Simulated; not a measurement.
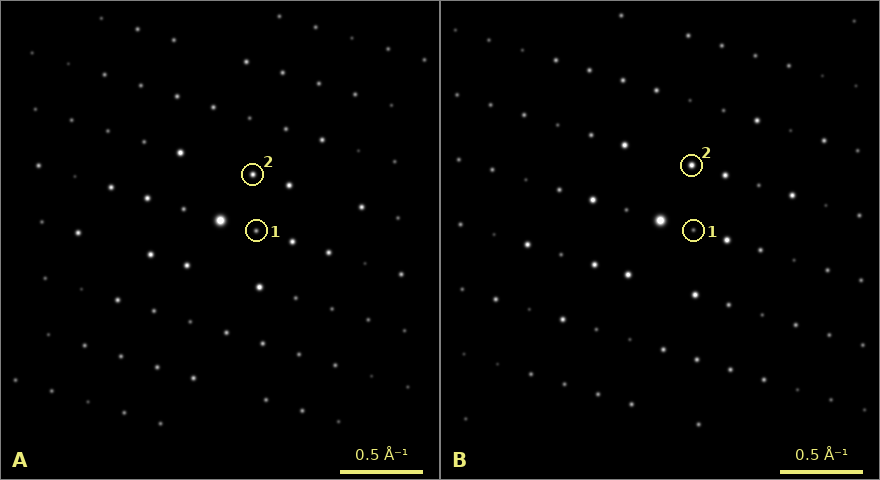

Kinematic electron diffraction patterns (300 kV, B = 0.5 Å², same scale) along [111] of the run's own cell, for the start and the end of one relaxation of CuAu with the program, DFT, PAW plane waves, r2scan. k mesh 4×4×8. The start is a generated model structure, and the relaxation ends in the nearest stationary point of its symmetry, not necessarily the ground state. Spot 1 is -1 1 0 and spot 2 is -1 0 1 in both.

Start structure:

```
Au Cu
1.0
     6.15131    0.00000    0.00000
     0.00000    6.02630    0.00000
     0.00000    0.00000    3.28961
Au Cu
4 4
Direct
  0.18400 0.01000 0.25000
  0.81600 0.99000 0.75000
  0.68400 0.49000 0.75000
  0.31600 0.51000 0.25000
  0.59000 0.19500 0.25000
  0.41000 0.80500 0.75000
  0.09000 0.30500 0.75000
  0.91000 0.69500 0.25000
```

### Which pattern belongs to the start structure, and which to the relaxed one?

A is the start: its cell gives d(1) = 4.305 Å, d(2) = 2.901 Å and an angle of 70.7°. B is the relaxed structure, with d(1) = 4.656 Å (+8.2 %), d(2) = 2.574 Å (-11.3 %) and 76.5°.

### Name reflections whose intensity changes strongly on relaxation.

3 -2 -1 comes into sight; 5 -3 -2 goes from 2.5 to 20 % of the strongest spot; 2 0 -2 goes from 9.5 to 3 % of the strongest spot; 1 -1 0 goes from 12 to 4.3 % of the strongest spot.

### What did the relaxation do to the structure and the energy?

The volume changed by -0.7 % to 15.13 Å³ an atom; with the mean shift removed, the atoms moved by up to 0.45 Å relative to the cell; the space group stayed Pnma (No. 62); the free energy fell by 200 meV an atom. Relaxed cell: a = 7.175 Å, b = 6.120 Å, c = 2.757 Å, α = 90.00°, β = 90.00°, γ = 90.00°.

Time and hardware: the run behind this (8 atoms in its input) took 15 min on 2 threads of Arm Neoverse V1, with a peak memory of 1 GiB. Command: `dft run input.yaml --threads 2 --pin off --max-ram 2560MiB --backend cpu --events-out ev --progress --plain --runs-dir out`. The host was shared, and the program was a development build.
